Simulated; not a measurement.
**How the conductance of RuAl/MgO/V changes with thickness**

Aim: the conductance of RuAl/MgO/V junctions as the barrier thickens. The lower electrode is RuAl B2(001), the upper one V bcc(001); the barrier is MgO rock salt(001) (non-polar). In the first transport cell, after relaxation, the nearest pair of electrode and barrier is Al–O at 2.02 Å, along the normal, at the lower face and V–O at 2.12 Å, along the normal, at the upper one. All share a net of side 3.003 Å, which strains the lower electrode by +0.1 %, the upper one by +0.8 % and the barrier by -0.1 %, against typed lattice constants near PBE's. The first steps treat the bulk electrodes alone.

Method: PBE DFT, plane waves, PAW files, in the first sound run; inputs show where later runs differ.

The structure was built from a prototype and need not be the compound's stable phase.

## 1. Set-up

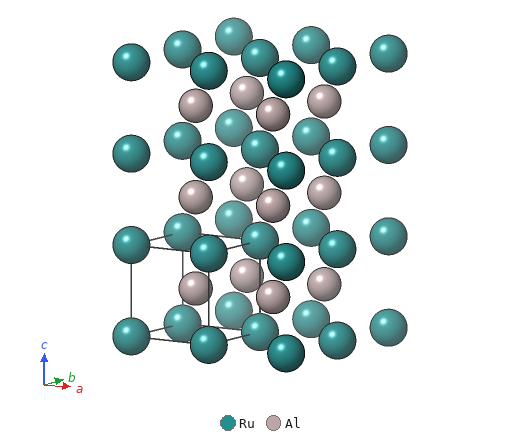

Start, viewed from a free direction; ruthenium teal, aluminium light grey. 2×2×3 cells are drawn. Some periodic images of atoms are drawn too.

## 2. The strained electrode, electrode RuAl B2(001), k-mesh 12×12×10

The electrode is held to the junction's net and relaxed along the normal; its spacing is used for the ideal lead layers.

File input.yaml:

```yaml
crystal:
  lattice:
    - [3.003, 0.0, 0.0]
    - [0.0, 3.003, 0.0]
    - [0.0, 0.0, 2.9979]
  atoms:
    - { symbol: Ru, position: [0.0, 0.0, 0.0] }
    - { symbol: Al, position: [0.5, 0.5, 0.5] }
kpoints:
  mp_grid: { grid: [12, 12, 10] }
scf:
  occupations: { method: fermi_dirac, width: 0.1 }
  max_iter: 150
hamiltonian:
  xc: pbe
relax:
  f_tol: 0.01
  max_steps: 40
  cell: { fix: [a, b, angles] }
```

Started as:

```
> dft run input.yaml --threads 4 --pin off --max-ram 12288MiB --backend cpu --events-out ev --progress --plain --runs-dir out
```

Numbers of over 12 decimals in the logs are rounded to 6 here.

The program printed:

```text
Engine: dft, x86_64-unknown-linux-gnu
Pseudopotentials: kind: paw
Pseudopotential: Ru, paw, valence charge 16, recommended cutoff 420 eV (normal), Ru.paw
Pseudopotential: Al, paw, valence charge 3, recommended cutoff 420 eV (normal), Al.paw
Functional definition: PBE
  parameter kappa = 0.804
  parameter beta = 0.066725
  exchange = pbe_x(kappa = kappa, mu = beta*pi^2/3)
  correlation = pbe_c(beta = beta)
Crystal: 2 atoms, lattice volume = 27.035 Å³
Basis set: ecut = 420 eV, 515 PW (Γ), exchange–correlation on 48×48×48 points (8 copies of the dense FFT grid, shifted against one another)
Bands: 14, of which v1, the nominal top of the filled ones, is band 10 counted from 1 (9 counted from 0)
Symmetry: 16 space group operations
Space group: P4/mmm (ITA 123), of the structure as read, at distance tolerance 3.0e-5 Å
k-points: 168 of 1440
Non-local potential: Ru, projectors of the file, l = 0: 3, l = 1: 2, l = 2: 2, l = 3: 1
Non-local potential: Al, projectors of the file, l = 0: 2, l = 1: 2, l = 2: 1
PAW form: soft (Blöchl's): semilocal exchange-correlation on the pseudo side does not see the compensation charge
PAW one-centre angular grid: Ru, 590 points (default); XC on 64 Gauss nodes
PAW one-centre angular grid: Al, 110 points (default); XC on 64 Gauss nodes
Initial density: superposition of atomic densities (neutral atoms: chi_scale 0, normalization atom), corrected by the library's trained network
Initial wavefunctions: pseudopotential atomic-orbital guess
Functional: x = pbe(κ = 0.804, μ = 0.219515), c = pbe(β = 0.066725)
SCF iter   1: F=—  HF=-6417.499988 eV  |F-HF|=—  |Δ(HF+E_count)|=         —  Δρ=3.80e-3  dr2=4.17e-3  ethr=1.77e-3  ⟨swp⟩=5.0  Hψ=12274  notcnv=0
preconditioner: auto → none  [metal: Δε(μ)=0.010 eV  Ē_g=8.798 eV  σ=0.100 eV  W_gap=0.02  n_scr=6 (ndim 8)  ℏωp=23.7 eV  f_vac=0.000  D(μ)=1.46/eV (n_scr^D=18)  sad-step TF]
SCF iter   2: F=—  HF=-6417.499392 eV  |F-HF|=—  |Δ(HF+E_count)|=   5.96e-4  Δρ=2.30e-3  dr2=1.76e-3  ethr=2.19e-5  ⟨swp⟩=2.0  Hψ=3924  notcnv=0
SCF iter   3: F=—  HF=-6417.499046 eV  |F-HF|=—  |Δ(HF+E_count)|=   3.46e-4  Δρ=2.91e-4  dr2=1.78e-5  ethr=9.24e-6  ⟨swp⟩=2.1  Hψ=2967  notcnv=0
SCF iter   4: F=—  HF=-6417.499025 eV  |F-HF|=—  |Δ(HF+E_count)|=   2.17e-5  Δρ=8.81e-5  dr2=9.45e-7  ethr=9.37e-8  ⟨swp⟩=2.1  Hψ=3150  notcnv=0
iter 5 did not close the SCF: its close was put off for the readings that it lacked (scf_convergence_deferred on its scf_iter line)
SCF iter   5: F=-6417.499025 eV  HF=-6417.499025 eV  |F-HF|=1.32e-9  |Δ(HF+E_count)|=   4.36e-8  Δρ=9.75e-6  dr2=6.09e-9  ethr=4.97e-9  ⟨swp⟩=2.3  Hψ=3901  notcnv=0
SCF iter   6: F=-6417.499025 eV  HF=-6417.499025 eV  |F-HF|=2.55e-11  |Δ(HF+E_count)|=  4.02e-10  Δρ=2.24e-6  dr2=2.57e-10  ethr=3.20e-11  ⟨swp⟩=2.0  Hψ=7121  notcnv=0
SCF 1 converged in 6 iterations: F = -6417.499025 eV  dr2 = 2.57e-10
  greatest PAW one-centre occupation: 0.998 electrons in one spin orbital (limit 2), on the Ru atom at site 0 (counted from 0), in its partial waves of l = 0
relax step   1: F+E_penalty+E_count = -6417.49902476 eV  Δ(F+E_penalty+E_count) = +0.000e0 eV  max|allowed force component| = 4.154e-30 eV/Å  Δτ_max = 0.0000 Å  P = +0.628 GPa  Ω = 27.035 Å³  fix = [a, b, alpha, beta, gamma]  reactions: a +0.664, b +0.664 GPa  (6 SCF iters, dr2 threshold 1.00e-7 eV, accepted)
Crystal: 2 atoms, lattice volume = 27.095 Å³
Initial density: handed on by an earlier stage of this run
Initial wavefunctions: those handed on with the density
iter 1 solved again at ethr=1.67e-7 eV; its pass at ethr=3.10e-3 eV (dr2=3.17e-5 eV) is discarded
SCF iter   1: F=—  HF=-6417.499102 eV  |F-HF|=—  |Δ(HF+E_count)|=         —  Δρ=3.19e-4  dr2=2.84e-5  ethr=1.67e-7  ⟨swp⟩=2.0  Hψ=13771  notcnv=0
preconditioner: auto → none  [metal: Δε(μ)=0.006 eV  Ē_g=8.788 eV  σ=0.100 eV  W_gap=0.01  n_scr=6 (ndim 8)  ℏωp=23.7 eV  f_vac=0.000  D(μ)=1.48/eV (n_scr^D=18)]
SCF iter   2: F=—  HF=-6417.499075 eV  |F-HF|=—  |Δ(HF+E_count)|=   2.61e-5  Δρ=1.28e-4  dr2=3.03e-6  ethr=1.50e-7  ⟨swp⟩=2.0  Hψ=3011  notcnv=0
iter 3 did not close the SCF: its close was put off for the readings that it lacked (scf_convergence_deferred on its scf_iter line)
SCF iter   3: F=-6417.499075 eV  HF=-6417.499075 eV  |F-HF|=1.08e-7  |Δ(HF+E_count)|=   7.18e-7  Δρ=2.61e-5  dr2=1.52e-7  ethr=1.60e-8  ⟨swp⟩=1.8  Hψ=2885  notcnv=0
iter 4 did not close the SCF: its close was put off for the readings that it lacked (scf_convergence_deferred on its scf_iter line)
SCF iter   4: F=-6417.499075 eV  HF=-6417.499075 eV  |F-HF|=3.58e-10  |Δ(HF+E_count)|=   2.95e-8  Δρ=3.33e-6  dr2=1.05e-9  ethr=8.00e-10  ⟨swp⟩=2.1  Hψ=3710  notcnv=0
iter 5 did not close the SCF: its close was put off for the readings that it lacked (scf_convergence_deferred on its scf_iter line)
SCF iter   5: F=-6417.499075 eV  HF=-6417.499075 eV  |F-HF|=6.37e-12  |Δ(HF+E_count)|=  4.68e-10  Δρ=6.72e-7  dr2=3.23e-11  ethr=5.52e-12  ⟨swp⟩=2.6  Hψ=3821  notcnv=0
SCF iter   6: F=-6417.499075 eV  HF=-6417.499075 eV  |F-HF|=1.82e-12  |Δ(HF+E_count)|=  1.55e-11  Δρ=1.22e-7  dr2=2.72e-12  ethr=1.00e-12  ⟨swp⟩=1.0  Hψ=5376  notcnv=0
SCF 2 converged in 6 iterations: F = -6417.499075 eV  dr2 = 2.72e-12
relax step   2: F+E_penalty+E_count = -6417.49907471 eV  Δ(F+E_penalty+E_count) = -4.994e-5 eV  max|allowed force component| = 1.109e-31 eV/Å  Δτ_max = 0.0000 Å  P = +0.174 GPa  Ω = 27.095 Å³  energy of the carried Pulay correction = -2.511e-5 eV  fix = [a, b, alpha, beta, gamma]  reactions: a +0.339, b +0.339 GPa  (6 SCF iters, dr2 threshold 2.00e-7 eV, accepted)
Crystal: 2 atoms, lattice volume = 27.082 Å³
iter 1 solved again at ethr=8.56e-9 eV; its pass at ethr=3.10e-3 eV (dr2=1.63e-6 eV) is discarded
SCF iter   1: F=—  HF=-6417.499107 eV  |F-HF|=—  |Δ(HF+E_count)|=         —  Δρ=7.03e-5  dr2=1.40e-6  ethr=8.56e-9  ⟨swp⟩=2.0  Hψ=13759  notcnv=0
preconditioner: auto → none  [metal: Δε(μ)=0.005 eV  Ē_g=8.791 eV  σ=0.100 eV  W_gap=0.01  n_scr=6 (ndim 8)  ℏωp=23.7 eV  f_vac=0.000  D(μ)=1.48/eV (n_scr^D=18)]
SCF iter   2: F=—  HF=-6417.499087 eV  |F-HF|=—  |Δ(HF+E_count)|=   2.06e-5  Δρ=2.75e-5  dr2=1.36e-7  ethr=7.39e-9  ⟨swp⟩=2.0  Hψ=3147  notcnv=0
iter 3 did not close the SCF: its close was put off for the readings that it lacked (scf_convergence_deferred on its scf_iter line)
SCF iter   3: F=-6417.499087 eV  HF=-6417.499087 eV  |F-HF|=4.32e-9  |Δ(HF+E_count)|=   3.07e-8  Δρ=5.60e-6  dr2=6.62e-9  ethr=7.18e-10  ⟨swp⟩=1.4  Hψ=2542  notcnv=0
iter 4 did not close the SCF: its close was put off for the readings that it lacked (scf_convergence_deferred on its scf_iter line)
SCF iter   4: F=-6417.499087 eV  HF=-6417.499087 eV  |F-HF|=1.82e-11  |Δ(HF+E_count)|=  9.05e-10  Δρ=6.38e-7  dr2=3.31e-11  ethr=3.48e-11  ⟨swp⟩=2.2  Hψ=3252  notcnv=0
iter 5 did not close the SCF: its close was put off for the readings that it lacked (scf_convergence_deferred on its scf_iter line)
SCF iter   5: F=-6417.499087 eV  HF=-6417.499087 eV  |F-HF|=9.09e-13  |Δ(HF+E_count)|=  2.73e-11  Δρ=1.48e-7  dr2=1.63e-12  ethr=1.00e-12  ⟨swp⟩=1.6  Hψ=2548  notcnv=0
SCF iter   6: F=-6417.499087 eV  HF=-6417.499087 eV  |F-HF|=9.09e-13  |Δ(HF+E_count)|=    0.00e0  Δρ=1.73e-8  dr2=5.09e-14  ethr=1.00e-12  ⟨swp⟩=1.1  Hψ=5388  notcnv=0
SCF 3 converged in 6 iterations: F = -6417.499087 eV  dr2 = 5.09e-14
relax step   3: F+E_penalty+E_count = -6417.49908656 eV  Δ(F+E_penalty+E_count) = -1.185e-5 eV  max|allowed force component| = 9.244e-32 eV/Å  Δτ_max = 0.0000 Å  P = +0.273 GPa  Ω = 27.082 Å³  energy of the carried Pulay correction = -1.965e-5 eV  fix = [a, b, alpha, beta, gamma]  reactions: a +0.409, b +0.409 GPa  (6 SCF iters, dr2 threshold 6.02e-8 eV, accepted)
Initial wavefunctions: pseudopotential atomic-orbital guess (no wavefunctions were taken with the density)
iter 1 solved again at ethr=8.61e-9 eV; its pass at ethr=3.10e-3 eV (dr2=1.64e-6 eV) is discarded
SCF iter   1: F=—  HF=-6417.499125 eV  |F-HF|=—  |Δ(HF+E_count)|=         —  Δρ=4.24e-6  dr2=1.32e-9  ethr=8.61e-9  ⟨swp⟩=3.0  Hψ=18594  notcnv=0
SCF iter   2: F=—  HF=-6417.499104 eV  |F-HF|=—  |Δ(HF+E_count)|=   2.03e-5  Δρ=2.04e-6  dr2=3.07e-10  ethr=6.96e-12  ⟨swp⟩=2.0  Hψ=3990  notcnv=0
SCF iter   3: F=—  HF=-6417.499104 eV  |F-HF|=—  |Δ(HF+E_count)|=  1.67e-10  Δρ=9.35e-7  dr2=5.14e-11  ethr=1.61e-12  ⟨swp⟩=1.0  Hψ=2354  notcnv=0
iter 4 did not close the SCF: its close was put off for the readings that it lacked (scf_convergence_deferred on its scf_iter line)
SCF iter   4: F=-6417.499104 eV  HF=-6417.499104 eV  |F-HF|=0.00e0  |Δ(HF+E_count)|=  6.18e-11  Δρ=5.69e-8  dr2=2.27e-13  ethr=1.00e-12  ⟨swp⟩=1.0  Hψ=2352  notcnv=0
iter 5 did not close the SCF: its close was put off for the readings that it lacked (scf_convergence_deferred on its scf_iter line)
SCF iter   5: F=-6417.499104 eV  HF=-6417.499104 eV  |F-HF|=0.00e0  |Δ(HF+E_count)|=    0.00e0  Δρ=1.49e-8  dr2=3.97e-14  ethr=1.00e-12  ⟨swp⟩=1.0  Hψ=2352  notcnv=0
iter 6 did not close the SCF: its close was put off for the readings that it lacked (scf_convergence_deferred on its scf_iter line)
SCF iter   6: F=-6417.499104 eV  HF=-6417.499104 eV  |F-HF|=0.00e0  |Δ(HF+E_count)|=  1.82e-12  Δρ=5.66e-9  dr2=8.20e-15  ethr=1.00e-12  ⟨swp⟩=1.0  Hψ=2352  notcnv=0
iter 7 did not close the SCF: its close was put off for the readings that it lacked (scf_convergence_deferred on its scf_iter line)
SCF iter   7: F=-6417.499104 eV  HF=-6417.499104 eV  |F-HF|=1.82e-12  |Δ(HF+E_count)|=  1.82e-12  Δρ=1.57e-9  dr2=8.38e-16  ethr=1.00e-12  ⟨swp⟩=1.0  Hψ=2352  notcnv=0
SCF iter   8: F=-6417.499104 eV  HF=-6417.499104 eV  |F-HF|=1.82e-12  |Δ(HF+E_count)|=    0.00e0  Δρ=4.08e-10  dr2=5.46e-17  ethr=1.00e-12  ⟨swp⟩=2.0  Hψ=6415  notcnv=0
SCF 4 converged in 8 iterations: F = -6417.499104 eV  dr2 = 5.46e-17
relax step   4: F+E_penalty+E_count = -6417.49910422 eV  Δ(F+E_penalty+E_count) = -1.766e-5 eV  max|allowed force component| = 1.109e-31 eV/Å  Δτ_max = 0.0000 Å  P = +0.273 GPa  Ω = 27.082 Å³  fix = [a, b, alpha, beta, gamma]  reactions: a +0.409, b +0.409 GPa  stress off target by 3.85e-4 GPa on what of the cell is left free  SCF on the basis re-selected at this cell (its energy is not comparable with the rows above)  (8 SCF iters)
basis re-selected at this cell: Δ(F+E_penalty+E_count) = -1.766e-5 eV, ΔP = +0.000 GPa vs the last step (what re-selecting the basis moved, of the pressure what is left beyond the Pulay correction that the steps carried, after the strain that the cell walked since its last selection, with what the two solves' SCF thresholds leave and, on support functions, any second-order correction that the steps lacked; it is no m [...]
SCF converged after 8 iterations
Free energy (F): -6417.499104 eV
Harris-Foulkes:  -6417.499104 eV  (|F-HF|=1.82e-12)
Internal energy: -6417.450149 eV  (E = F + TS)
E sigma→0 (E₀):  -6417.474627 eV
Entropy (-TS):   -0.048955 eV (-24.478 meV/atom)
Fermi energy:    15.901290 eV
--- Per-component energies (eV) ---
  E_band       = -123.650702
  E_kinetic    = 542.667492
  E_local      = -1808.920827  (includes V_loc(G=0)·N_el)
  E_nonlocal   = 354.556027
  E_hartree    = 642.649343
  E_xc         = -232.005589
  E_vxc        = -270.433656  (∫ρ·V_xc dr)
  E_paw        = -3929.170543  (= ΣΔE_a)
  E_vpaw       = -226.818255  (= ΣTr[D̂ρ^β])
  E_aug_tail   = -0.000170  (compensation charges beyond the density's cutoff)
  E_ewald      = -1987.225882
  E_smearing   = -0.048955  (= −TS)
  E_closure    = -0.000000  (closes the sum)
  Σ components = -6417.499104   (vs F -6417.499104, Δ=0.00e0)
--- Forces (eV/Å), atoms counted from 1 ---
  atom   1  Ru     0.00000000     0.00000000     0.00000000
  atom   2  Al     0.00000000     0.00000000     0.00000000
  max |Σ_I F_I| component: 2.71e-31 eV/Å
--- Stress (GPa, compression-positive) ---
        0.409478       0.000000      -0.000000
        0.000000       0.409478       0.000000
       -0.000000       0.000000      -0.000385
  P = ⅓ Tr σ = 0.2729 GPa (2.729 kbar)
--- Relaxed structure (3 steps of the walk, 3 accepted, 1 SCFs on fresh bases) ---
  F+E_penalty+E_count = -6417.49910422 eV   max|allowed force component| = 1.109e-31 eV/Å   (the final SCF, on the basis selected at the relaxed cell)
  cell:  # Å, volume = 27.0821 Å³
    - [3.003, 0, 0]
    - [0, 3.003, 0]
    - [0, 0, 3.003114]
  atoms:
    - { symbol: Ru, position: [0, 0, 0] }
    - { symbol: Al, position: [0.5, 0.5, 0.5] }
```

Elapsed: 3.9 s, on 4 threads of Intel Xeon Platinum 8488C (Sapphire Rapids), shared host; peak memory 0.43 GiB.

Step by step:

```
step  energy less that of the first step (eV)  largest force component (eV/Å)  pressure (GPa)  volume (Å³)
   1                                   0.0000                          0.0000            0.63        27.04
   2                                   0.0000                          0.0000            0.17        27.10
   3                                  -0.0001                          0.0000            0.27        27.08
  4*                                  -0.0001                          0.0000            0.27        27.08
```

Relaxation steps marked * repeat the geometry before them on a plane-wave basis chosen anew for their cell, so energy and pressure can jump there.

Forces are held to the 16 operations that the run works with; a distortion that breaks them can't arise in this run.

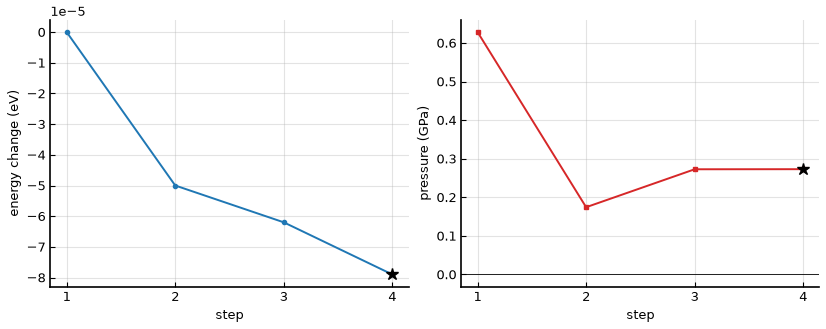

Energy and pressure along the relaxation. Stars mark steps on a basis chosen anew.

```
     cell as run  before  after  change
           a (Å)   3.003  3.003  +0.0 %
           b (Å)   3.003  3.003  +0.0 %
           c (Å)   2.998  3.003  +0.2 %
volume (Å³/atom)   13.52  13.54  +0.2 %
```

The relaxed structure:

```
Ru Al
1.0
     3.00300    0.00000    0.00000
     0.00000    3.00300    0.00000
     0.00000    0.00000    3.00311
Ru Al
1 1
Direct
  0.00000 0.00000 0.00000
  0.50000 0.50000 0.50000
```

This step gave:

- free energy: -6417.4991 eV
- Fermi energy: 15.90 eV
- pressure: 0.2729 GPa

(Continued in part 2 of 7.)

[Logs are printed without paths, hosts, clocks, repeated set-up lines and the standing remarks that a program may print on its own settings, such as how far it seeks lower states.]

[Hosts, paths, dates, database ids (printed as entryN), source tags and the programs' standing remarks are cut or masked in the printed files.]
